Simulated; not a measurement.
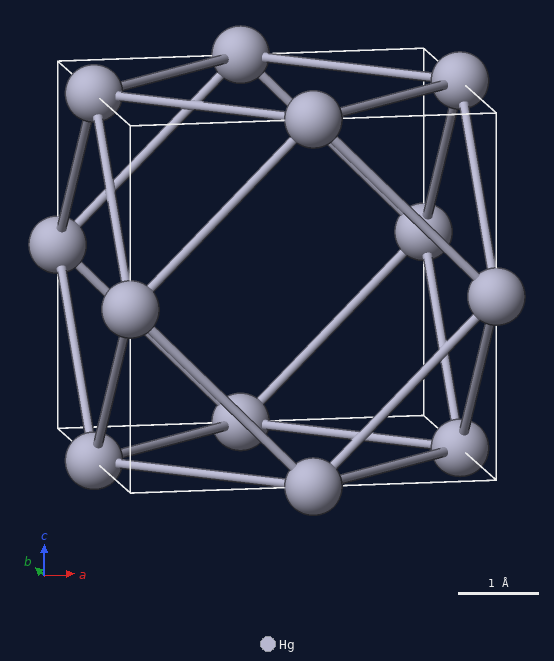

Lattice vibrations of solid Hg (a generated structure), space group Pm-3m (No. 221), at the zone centre. The picture is a ball-and-stick view of the cell of the calculation, seen slightly off an axis.

All numbers below come from DFT PBE, scalar-relativistic, plane waves, PAW.

The input:
```yaml
crystal:
  lattice:
    - [4.7068859, 0.0, 0.0]
    - [0.0, 4.7068859, 0.0]
    - [0.0, 0.0, 4.7068859]
  atoms:
    - { symbol: Hg, position: [0.5, 0.0, 0.0] }
    - { symbol: Hg, position: [0.0, 0.5, 0.0] }
    - { symbol: Hg, position: [0.0, 0.0, 0.5] }
basis:
  ecutwfc: 420
kpoints:
  mp_grid: { grid: [10, 10, 10] }
hamiltonian:
  xc: pbe
scf:
  occupations: { method: fermi_dirac, width: 0.15 }
output:
  eigenvalues: true
phonons:
  method: dfpt
  eigenvectors: true
  qmesh: [2, 2, 2]
  temperatures: { t_max: 1000, t_step: 100 }
  qpath:
    path:
      - [[0.0, 0.0, 0.0], [0.0, 0.5, 0.0], [0.5, 0.5, 0.0], [0.0, 0.0, 0.0], [0.5, 0.5, 0.5], [0.0, 0.5, 0.0]]
      - [[0.5, 0.5, 0.5], [0.5, 0.5, 0.0]]
    npoints: 8
```

Command:
```bash
dft run input.yaml --threads 1 --pin off --max-ram 3072MiB --backend cpu --events-out ev --progress --plain --runs-dir out
```

The frequencies depend somewhat on the k-mesh and the smearing.

> Which optical modes does it have, at what frequencies, and is it stable there?

The calculation's cell holds 3 atoms, so there are 6 optical modes, in 2 levels. The optical modes span T₂u + T₁u. No level is unstable.

| level | symmetry | frequency (cm⁻¹) | activity |
| --- | --- | --- | --- |
| 1 | T₂u | 20 | silent |
| 2 | T₁u | 51 | infrared-active |

In this calculation the crystal has no gap, so free carriers would screen its infrared response.

The displacement patterns (one member of each degenerate set):

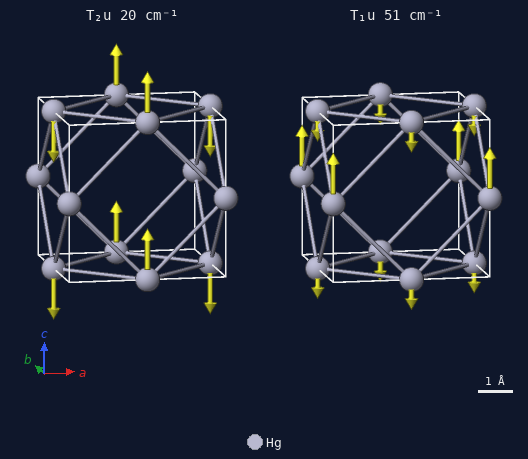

Time and hardware: the PBE phonon run behind this took 10 min of wall time on one thread of Intel Xeon Platinum 8488C (Sapphire Rapids), with a peak memory of 1.8 GiB. The host was shared, so the time is rough. The program was a development build.
